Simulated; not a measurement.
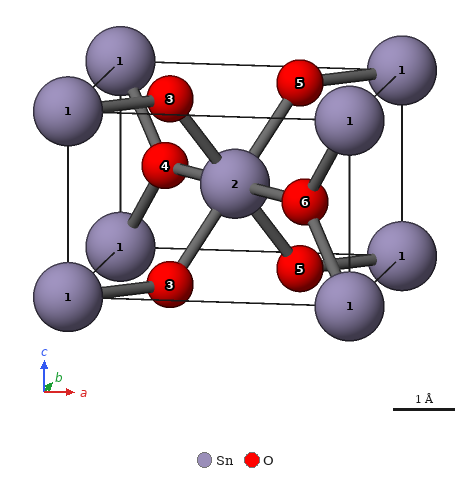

**Figure 1.** The structure as given in the input (ball-and-stick view of the cell of the calculation, seen slightly off an axis; atoms are numbered from 1 in the order of the input). Near neighbours in the crystal (not all of them lie inside the picture): Sn has 6 O at 2.03 to 2.05 Å; O has 3 Sn at 2.03 to 2.05 Å.

# Run report: SnO₂, geometry relaxation

The run: geometry relaxation of SnO₂ (P4₂/mnm, 6 atoms in the cell). Method and program: DFT, PBE, plane-wave PAW, default files, scalar-relativistic, frozen cores, no spin polarisation.

It belongs to a series of runs on one base structure; here: z stretched by -2 %, ions relaxed. Figures and captions count atoms from 1; the log counts them from 0 in places.

What the program printed:
```
Warning: output.stress: scf.convergence.dr2_threshold = 1e-7 eV (the SCF's general default) is looser than the 6e-10 eV advised for a printed stress (1e-10 eV for each atom of the cell: 6). What an SCF threshold leaves in a stress goes as its square root, and in the free energy as the threshold itself, and one threshold admits the most on a small cell: of the crystals measured, under no hybrid functional and no lock of the moments, on runs that ended without the residual-converged pass, on stresses that held no estimate of that error, the worst erred by over 100 MPa in a component at 1e-7 eV an atom and by under 5 at 1e-10. Every solve of this run answers to scf.convergence.dr2_threshold, and the tensor of one is reported: a single SCF on the reported geometry and on this run's grids (its basis.xc_grid and basis.ecutrho_ratio typed), with scf.convergence.dr2_threshold at 6e-10 eV or tighter, prints it and tightens no other solve. Else set scf.convergence.dr2_threshold to 6e-10 eV or tighter. The threshold is an SCF's pass mark: one that does not reach it within its budget of iterations ends unconverged, or closes short of it on a stop that the run arms, and scf.convergence.dr2_threshold's page says what that costs each kind of run
Sn: output.efg is read without spin–orbit coupling, which moves field gradients at and beside such atoms by some per cent and up to a factor of two; PAW files take it under magnetization.noncollinear and magnetization.spin_orbit
Engine: dft, x86_64-unknown-linux-gnu
Pseudopotentials: kind: paw
Pseudopotential: Sn, paw, valence charge 14, recommended cutoff 420 eV (normal), Sn.paw
Pseudopotential: O, paw, valence charge 6, recommended cutoff 420 eV (normal), O.paw
Functional definition: PBE
  parameter kappa = 0.804
  parameter beta = 0.06672455060314922
  exchange = pbe_x(kappa = kappa, mu = beta*pi^2/3)
  correlation = pbe_c(beta = beta)
Crystal: 6 atoms, lattice volume = 70.102 Å³
Basis set: ecut = 420 eV, 1395 PW (Γ), exchange–correlation on 64×64×48 points (8 copies of the dense FFT grid, shifted against one another)
Bands: 32, of which v1, the nominal top of the filled ones, is band 26 counted from 1 (25 counted from 0)
Symmetry: 16 space group operations
Space group: P42/mnm (ITA 136), of the structure as read, at distance tolerance 4.1e-5 Å
k-points: 50 of 441
Non-local potential: Sn, projectors of the file, l = 0: 2, l = 1: 2, l = 2: 2, l = 3: 2
Non-local potential: O, projectors of the file, l = 0: 2, l = 1: 2, l = 2: 1
PAW form: soft (Blöchl's): semilocal exchange-correlation on the pseudo side does not see the compensation charge
PAW one-centre angular grid: Sn, 590 points (default); XC on 64 Gauss nodes
PAW one-centre angular grid: O, 110 points (default); XC on 64 Gauss nodes
Initial density: superposition of atomic densities (neutral atoms: chi_scale 0, normalization atom), corrected by the library's trained network
Initial wavefunctions: pseudopotential atomic-orbital guess
Functional: x = pbe(κ = 0.804, μ = 0.2195149727645171), c = pbe(β = 0.06672455060314922)
SCF iter   1: F=—  HF=-14317.690745 eV  |F-HF|=—  |Δ(HF+E_count)|=         —  Δρ=1.11e-3  dr2=2.60e-4  ethr=1.77e-3  ⟨swp⟩=6.3  Hψ=7105  notcnv=0
preconditioner: auto → Resta (q_TF=auto, 2.596 Å⁻¹)  ε∞=3.6  [insulator: Δε(μ)=1.546 eV  Ē_g=20.014 eV  σ=0.020 eV  W_gap=1.00  n_scr=18 (ndim 8)  ℏωp=32.0 eV  f_vac=0.027  D(μ)=0.00/eV (n_scr^D=0)  ε∞_Penn≈3.6]
SCF iter   2: F=—  HF=-14317.692536 eV  |F-HF|=—  |Δ(HF+E_count)|=   1.79e-3  Δρ=6.05e-4  dr2=7.82e-5  ethr=5.00e-7  ⟨swp⟩=2.8  Hψ=3610  notcnv=0  defer=44
SCF iter   3: F=—  HF=-14317.692857 eV  |F-HF|=—  |Δ(HF+E_count)|=   3.22e-4  Δρ=1.75e-4  dr2=1.58e-5  ethr=1.50e-7  ⟨swp⟩=2.7  Hψ=2692  notcnv=0  defer=44
iter 4 did not close the SCF: its close was put off for the readings that it lacked (scf_convergence_deferred on its scf_iter line)
SCF iter   4: F=-14317.692867 eV  HF=-14317.692866 eV  |F-HF|=1.01e-6  |Δ(HF+E_count)|=   9.00e-6  Δρ=5.28e-5  dr2=9.06e-7  ethr=3.04e-8  ⟨swp⟩=2.0  Hψ=2133  notcnv=0  defer=44
iter 5 did not close the SCF: its close was put off for the readings that it lacked (scf_convergence_deferred on its scf_iter line)
SCF iter   5: F=-14317.692867 eV  HF=-14317.692867 eV  |F-HF|=2.82e-7  |Δ(HF+E_count)|=   9.69e-7  Δρ=2.12e-5  dr2=1.74e-7  ethr=1.74e-9  ⟨swp⟩=2.0  Hψ=2728  notcnv=0  defer=44
SCF iter   6: F=-14317.692867 eV  HF=-14317.692867 eV  |F-HF|=7.58e-9  |Δ(HF+E_count)|=   3.18e-7  Δρ=3.74e-6  dr2=7.49e-9  ethr=3.34e-10  ⟨swp⟩=7.1  Hψ=10349  notcnv=0
SCF 1 converged in 6 iterations: F = -14317.692867 eV  dr2 = 7.49e-9
  greatest PAW one-centre occupation: 0.996 electrons in one spin orbital (limit 2), on the Sn atom at site 1 (counted from 0), in its partial waves of l = 2
relax step   1: F+E_penalty+E_count = -14317.69286749 eV  Δ(F+E_penalty+E_count) = +0.000e0 eV  max|allowed force component| = 1.317e-1 eV/Å  Δτ_max = 0.0000 Å  (6 SCF iters, dr2 threshold 1.00e-5 eV, accepted)
Initial density: handed on by an earlier stage of this run
Initial wavefunctions: those handed on with the density
iter 1 solved again at ethr=5.79e-7 eV; its pass at ethr=3.10e-3 eV (dr2=3.01e-4 eV) is discarded
SCF iter   1: F=—  HF=-14317.695455 eV  |F-HF|=—  |Δ(HF+E_count)|=         —  Δρ=9.07e-4  dr2=3.10e-4  ethr=5.79e-7  ⟨swp⟩=2.0  Hψ=5266  notcnv=0  defer=86
preconditioner: auto → Resta (q_TF=auto, 2.596 Å⁻¹)  ε∞=3.6  [insulator: Δε(μ)=1.528 eV  Ē_g=20.009 eV  σ=0.020 eV  W_gap=1.00  n_scr=18 (ndim 8)  ℏωp=32.0 eV  f_vac=0.028  D(μ)=0.00/eV (n_scr^D=0)  ε∞_Penn≈3.6]
SCF iter   2: F=—  HF=-14317.695409 eV  |F-HF|=—  |Δ(HF+E_count)|=   4.62e-5  Δρ=4.80e-4  dr2=9.53e-5  ethr=5.79e-7  ⟨swp⟩=1.0  Hψ=1514  notcnv=0  defer=86
SCF iter   3: F=—  HF=-14317.695386 eV  |F-HF|=—  |Δ(HF+E_count)|=   2.32e-5  Δρ=7.74e-5  dr2=2.68e-6  ethr=1.83e-7  ⟨swp⟩=2.0  Hψ=2145  notcnv=0  defer=86
SCF iter   4: F=-14317.695386 eV  HF=-14317.695386 eV  |F-HF|=2.37e-8  |Δ(HF+E_count)|=   3.12e-7  Δρ=2.67e-5  dr2=2.76e-7  ethr=2.08e-9  ⟨swp⟩=10.1  Hψ=11853  notcnv=0
SCF 2 converged in 4 iterations: F = -14317.695386 eV  dr2 = 2.76e-7
relax step   2: F+E_penalty+E_count = -14317.69538559 eV  Δ(F+E_penalty+E_count) = -2.518e-3 eV  max|allowed force component| = 3.678e-2 eV/Å  Δτ_max = 0.0053 Å  (4 SCF iters, dr2 threshold 1.08e-6 eV, accepted)
SCF iter   1: F=—  HF=-14317.695584 eV  |F-HF|=—  |Δ(HF+E_count)|=         —  Δρ=3.44e-4  dr2=4.62e-5  ethr=8.93e-7  ⟨swp⟩=2.3  Hψ=3856  notcnv=0  defer=86
preconditioner: auto → Resta (q_TF=auto, 2.596 Å⁻¹)  ε∞=3.6  [insulator: Δε(μ)=1.518 eV  Ē_g=20.009 eV  σ=0.020 eV  W_gap=1.00  n_scr=18 (ndim 8)  ℏωp=32.0 eV  f_vac=0.028  D(μ)=0.00/eV (n_scr^D=0)  ε∞_Penn≈3.6]
SCF iter   2: F=—  HF=-14317.695604 eV  |F-HF|=—  |Δ(HF+E_count)|=   1.95e-5  Δρ=1.86e-4  dr2=1.51e-5  ethr=8.89e-8  ⟨swp⟩=1.0  Hψ=2000  notcnv=0  defer=86
SCF iter   3: F=—  HF=-14317.695600 eV  |F-HF|=—  |Δ(HF+E_count)|=   3.61e-6  Δρ=2.62e-5  dr2=3.10e-7  ethr=2.90e-8  ⟨swp⟩=2.0  Hψ=2117  notcnv=0  defer=86
SCF iter   4: F=-14317.695600 eV  HF=-14317.695600 eV  |F-HF|=6.18e-9  |Δ(HF+E_count)|=   4.60e-9  Δρ=1.03e-5  dr2=4.51e-8  ethr=1.92e-10  ⟨swp⟩=9.6  Hψ=10782  notcnv=0
SCF 3 converged in 4 iterations: F = -14317.695600 eV  dr2 = 4.51e-8
  greatest PAW one-centre occupation: 0.996 electrons in one spin orbital (limit 2), on the Sn atom at site 0 (counted from 0), in its partial waves of l = 2
relax step   3: F+E_penalty+E_count = -14317.69560036 eV  Δ(F+E_penalty+E_count) = -2.148e-4 eV  max|allowed force component| = 2.748e-4 eV/Å  Δτ_max = 0.0020 Å  (4 SCF iters, accepted)
```

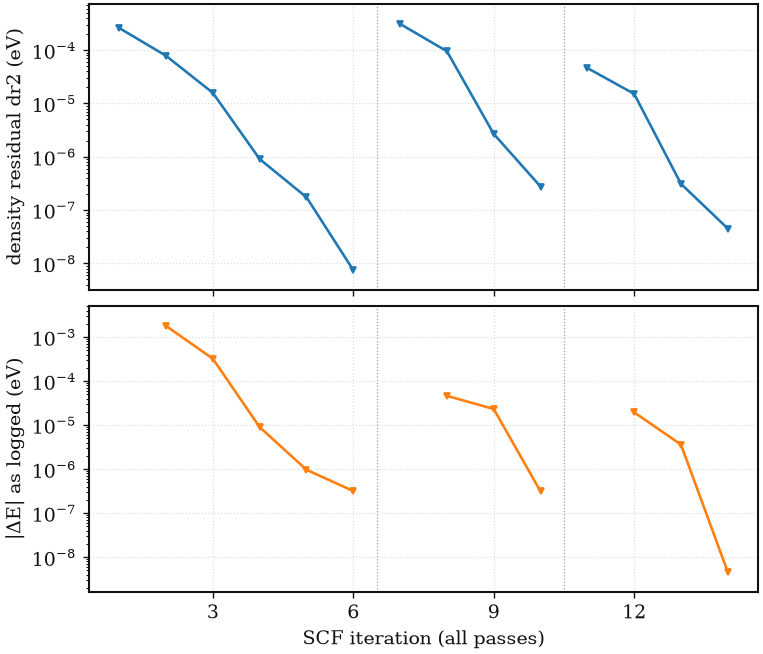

**Figure 2.** Convergence of the self-consistent field: density residual dr2 and size of the energy change against the SCF iteration. The dotted lines part the SCF passes of the relaxation: geometry steps, rejected trials and re-solves on a re-selected basis. The passes take 6, 4 and 4 iterations.

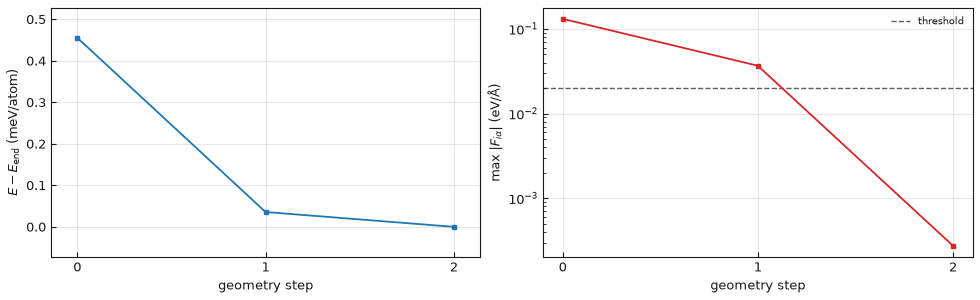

**Figure 3.** Progress of the relaxation, step by step (the first geometry is step 0 here and step 1 in the log). The energy falls by 0.5 meV per atom in 2 geometry steps. The largest force component goes from 0.13 to 0.00028 eV/Å. The largest moves, 0.007 Å, are those of O3, O4, O5 and O6. Sn stays in place. The cell doesn't change. Among the contacts that change: Sn1–O3 2.046 → 2.039 Å, Sn1–O4 2.034 → 2.039 Å. The space group stays P4_2/mnm (No. 136). (Atoms are counted from 1 in the order of the input.)

```
NSCF: frozen V_eff on 50 k-points
the band table was solved once a step of the walk had ended and its energy, with any forces and stress, was formed, with the checks that follow a solve (7628 applications of the Hamiltonian). They found nothing against the state; the energy, forces and stress were not computed again (output.eigenvalues in the input reference)
SCF converged after 4 iterations
Free energy (F): -14317.695600 eV
Harris-Foulkes:  -14317.695600 eV  (|F-HF|=6.18e-9)
Internal energy: -14317.695600 eV  (E = F + TS)
E sigma→0 (E₀):  -14317.695600 eV
Fermi energy:    10.596596 eV
--- Per-component energies (eV) ---
  E_band       = -99.994929
  E_kinetic    = 1088.323312
  E_local      = -2829.971371  (includes V_loc(G=0)·N_el)
  E_nonlocal   = 135.364212
  E_hartree    = 1482.211651
  E_xc         = -1055.680848
  E_vxc        = -565.075090  (∫ρ·V_xc dr)
  E_paw        = -8931.305945  (= ΣΔE_a)
  E_vpaw       = -893.069347  (= ΣTr[D̂ρ^β])
  E_aug_tail   = 0.009954  (compensation charges beyond the density's cutoff)
  E_ewald      = -4206.646566
  E_smearing   = -0.000000  (= −TS)
  E_closure    = -0.000000  (closes the sum)
  Σ components = -14317.695600   (vs F -14317.695600, Δ=0.00e0)
--- Forces (eV/Å), atoms counted from 1 ---
  atom   1  Sn     0.00000000    -0.00000000     0.00000000
  atom   2  Sn     0.00000000    -0.00000000     0.00000000
  atom   3  O     -0.00027480    -0.00027480     0.00000000
  atom   4  O      0.00027480    -0.00027480     0.00000000
  atom   5  O      0.00027480     0.00027480     0.00000000
  atom   6  O     -0.00027480     0.00027480     0.00000000
  max |Σ_I F_I| component: 1.73e-18 eV/Å
--- Stress (GPa, compression-positive) ---
       13.552405       0.000000       0.000000
        0.000000      13.552405       0.000000
        0.000000       0.000000      21.650518
  P = ⅓ Tr σ = 16.2518 GPa (162.518 kbar)
--- PAW observables at the nuclei: V_zz in 10²¹ V/m², potentials from the cell's mean, atoms counted from 1 ---
  atom   1  Sn V_zz =    -4.688520   η = 0.7072   by run symmetry: allowed   C_q = +14.9646 MHz
            electrostatic potential = -8175.103177 V   contact ρ = none
  atom   2  Sn V_zz =    -4.688520   η = 0.7072   by run symmetry: allowed   C_q = +14.9646 MHz
            electrostatic potential = -8175.103177 V   contact ρ = none
  atom   3  O  V_zz =   -10.652784   η = 0.1899   by run symmetry: allowed   C_q = +6.5890 MHz
            electrostatic potential = -627.671442 V   contact ρ = none
  atom   4  O  V_zz =   -10.652784   η = 0.1899   by run symmetry: allowed   C_q = +6.5890 MHz
            electrostatic potential = -627.671442 V   contact ρ = none
  atom   5  O  V_zz =   -10.652784   η = 0.1899   by run symmetry: allowed   C_q = +6.5890 MHz
            electrostatic potential = -627.671442 V   contact ρ = none
  atom   6  O  V_zz =   -10.652784   η = 0.1899   by run symmetry: allowed   C_q = +6.5890 MHz
            electrostatic potential = -627.671442 V   contact ρ = none
--- Band table (eV; the first three rows and the last of 50) ---
  k-point 0: bands = ["-11.3536", "-10.5387", "-10.2044", "-10.1710", "-10.1710", "-10.0822", "-10.0317", "-9.9349", "-9.9186", "-9.9186", "-9.2461", "-7.3968", "-7.3968", "-5.4053", "1.5259", "5.5723", "5.5723", "5.9707", "6.6080", "7.8760", "7.9422", "8.6584", "8.6584", "9.0057", "9.0057", "9.8376", "11.3550", "16.4232", "16.4232", "16.4799", "20.2748", "20.7680"]
  k-point 1: bands = ["-11.2887", "-10.4521", "-10.3168", "-10.3168", "-10.1780", "-10.0946", "-10.0260", "-9.9392", "-9.9392", "-9.9350", "-9.1815", "-7.1683", "-7.1683", "-5.4989", "1.5263", "5.6960", "5.6960", "5.8401", "6.6928", "7.0615", "7.8410", "8.1590", "8.1590", "9.0519", "9.0519", "9.7317", "12.1306", "16.7352", "16.9654", "16.9654", "19.5995", "21.3277"]
  k-point 2: bands = ["-11.1137", "-10.6270", "-10.6270", "-10.2788", "-10.1063", "-10.1061", "-10.0104", "-9.9800", "-9.9800", "-9.9364", "-8.9539", "-6.6495", "-6.6495", "-5.7953", "1.5618", "5.6114", "5.6366", "6.0157", "6.0157", "6.9415", "7.2087", "7.2087", "7.4369", "8.9914", "8.9914", "9.4260", "13.5332", "17.1507", "18.2195", "18.2195", "18.9401", "21.7729"]
  k-point 49: bands = ["-11.1346", "-11.0862", "-10.5633", "-10.4870", "-10.0533", "-10.0524", "-9.9538", "-9.9528", "-9.9163", "-9.9149", "-7.3406", "-7.2360", "-5.8454", "-5.7727", "1.8739", "1.9462", "4.8189", "4.8195", "6.3738", "7.1375", "7.3553", "8.0565", "8.8116", "8.8245", "8.9188", "8.9347", "14.9219", "14.9625", "18.8406", "19.0471", "20.9514", "21.1696"]
--- Relaxed structure (3 steps of the walk, 3 accepted, 0 SCFs on fresh bases) ---
  F+E_penalty+E_count = -14317.69560036 eV   max|allowed force component| = 2.748e-4 eV/Å
  atoms:
    - { symbol: Sn, position: [-3.0510825171957316e-20, 7.627706292989358e-21, 0.0] }
    - { symbol: Sn, position: [0.5, 0.5, 0.5] }
    - { symbol: O, position: [0.3043016166844951, 0.3043016166844951, 0.0] }
    - { symbol: O, position: [0.1956983833155049, 0.8043016166844951, 0.5] }
    - { symbol: O, position: [0.6956983833155049, 0.6956983833155049, 0.0] }
    - { symbol: O, position: [0.8043016166844951, 0.1956983833155049, 0.5] }
--- Löwdin populations: 6 sites ---
  site symbol       q [e]
     0     Sn     12.2346
     1     Sn     12.2346
     2      O      6.8152
     3      O      6.8152
     4      O      6.8152
     5      O      6.8152
  spilling = 0.005191 (of n_electrons = 52.000000)
```

Trajectory as extended XYZ (Å, eV, eV/Å), 3 frames, from step=1 to step=3:
```
6
Lattice="4.7380 0.0000 0.0000 0.0000 4.7380 0.0000 0.0000 0.0000 3.1228" Properties=species:S:1:pos:R:3:forces:R:3 step=1 energy=-14317.69287
Sn    0.0000    0.0000    0.0000    0.0000   0.0000   0.0000
Sn    2.3690    2.3690    1.5614    0.0000   0.0000   0.0000
O     1.4470    1.4470    0.0000   -0.1317  -0.1317   0.0000
O     0.9220    3.8160    1.5614    0.1317  -0.1317   0.0000
O     3.2910    3.2910    0.0000    0.1317   0.1317   0.0000
O     3.8160    0.9220    1.5614   -0.1317   0.1317   0.0000
6
Lattice="4.7380 0.0000 0.0000 0.0000 4.7380 0.0000 0.0000 0.0000 3.1228" Properties=species:S:1:pos:R:3:forces:R:3 step=2 energy=-14317.69539
Sn    0.0000    0.0000    0.0000    0.0000   0.0000   0.0000
Sn    2.3690    2.3690    1.5614    0.0000   0.0000   0.0000
O     1.4432    1.4432    0.0000   -0.0368  -0.0368   0.0000
O     0.9258    3.8122    1.5614    0.0368  -0.0368   0.0000
O     3.2948    3.2948    0.0000    0.0368   0.0368   0.0000
O     3.8122    0.9258    1.5614   -0.0368   0.0368   0.0000
6
Lattice="4.7380 0.0000 0.0000 0.0000 4.7380 0.0000 0.0000 0.0000 3.1228" Properties=species:S:1:pos:R:3:forces:R:3 step=3 energy=-14317.69560
Sn    0.0000    0.0000    0.0000    0.0000   0.0000   0.0000
Sn    2.3690    2.3690    1.5614    0.0000   0.0000   0.0000
O     1.4418    1.4418    0.0000   -0.0003  -0.0003   0.0000
O     0.9272    3.8108    1.5614    0.0003  -0.0003   0.0000
O     3.2962    3.2962    0.0000    0.0003   0.0003   0.0000
O     3.8108    0.9272    1.5614   -0.0003   0.0003   0.0000
```

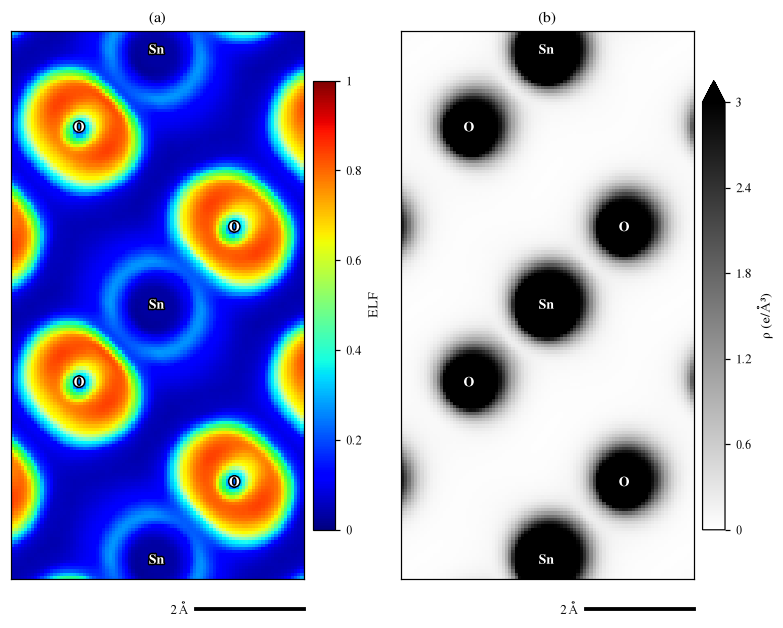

**Figure 4.** (a) ELF; (b) valence charge density (pseudo) on the (001) plane of the conventional cell. The plane passes through Sn and O nuclei. Sn–O (2.04 Å): the density is about 0.69 e/Å³ at the midpoint; the ELF is about 0.25 at the midpoint. Away from the nuclei the density in this plane falls to 0.03 e/Å³ at its lowest. The fields are those of the smooth PAW valence density.

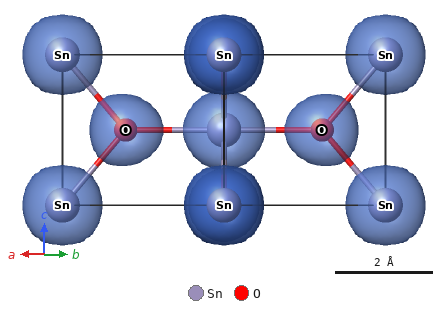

**Figure 5.** Isosurface of the valence charge density (pseudo) at 1 e/Å³ (blue), seen along [110]. Sticks mark near contacts. The outline is the cell set on symmetry axes. At this value the density breaks into separate islands; it holds about 70 % of the electrons treated as valence (semicore included). It is pinched off along the Sn–O (2.04 Å) contacts. On the grid the lowest density along these lines, outside the cores, is 0.68 e/Å³ (Sn–O, 2.04 Å).

The run was set up as follows.

Input:
```yaml
crystal:
  lattice:
    - [4.738, 0.0, 0.0]
    - [0.0, 4.738, 0.0]
    - [0.0, 0.0, 3.12277]
  atoms:
    - { symbol: Sn, position: [0.0, 0.0, 0.0] }
    - { symbol: Sn, position: [0.5, 0.5, 0.5] }
    - { symbol: O, position: [0.3053957314, 0.3053957314, 0.0] }
    - { symbol: O, position: [0.1946042686, 0.8053957314, 0.5] }
    - { symbol: O, position: [0.6946042686, 0.6946042686, 0.0] }
    - { symbol: O, position: [0.8053957314, 0.1946042686, 0.5] }
kpoints:
  mp_grid: { grid: [7, 7, 9] }
scf:
  occupations: { method: fermi_dirac, width: 0.02 }
hamiltonian:
  xc: pbe
  pseudopotentials: { kind: paw, frozen_core: stored }
output:
  forces: true
  stress: true
  populations: true
  efg: { quadrupole_moments_barn: { Sn: -0.132, O: -0.02558 } }
  write_density: true
  write_potential: true
  elf: true
  volumetric_format: npy
relax:
  f_tol: 0.02
  max_steps: 60
```

Command:
```bash
dft run input.yaml --threads 1 --pin off --max-ram 3072MiB --backend cpu --events-out ev --progress --plain --runs-dir out
```

Key numbers:

```csv
quantity,value
outcome,converged
space group (tolerance 0.01 Å),P4₂/mnm (136)
electrons treated,52
free energy,−14317.6956 eV
Fermi energy,10.597 eV
gap on the k-point mesh,1.52 eV
pressure,16.25 GPa
final volume,70.10 Å³
field gradient V_zz (10²¹ V/m²),"Sn −4.69, Sn −4.69, O −10.65, O −10.65, O −10.65, O −10.65"
"largest force (length of the vector) at the end, held atoms and coordinates included",under 0.001 eV/Å
final cell,"a = 4.738 Å, b = 4.738 Å, c = 3.123 Å, α = 90.00°, β = 90.00°, γ = 90.00°"
hardware,"1 thread of Intel Xeon @ 2.50GHz (Skylake/Cascade Lake), 189 GiB of memory available, shared host"
wall time,55 s
peak memory,0.43 GiB
```

Remarks:

The program warns: the field gradients leave out spin–orbit coupling; the SCF threshold is looser than advised for the printed stress. The cell is under a pressure of 16.3 GPa at this level, so it is not at its volume of zero pressure.
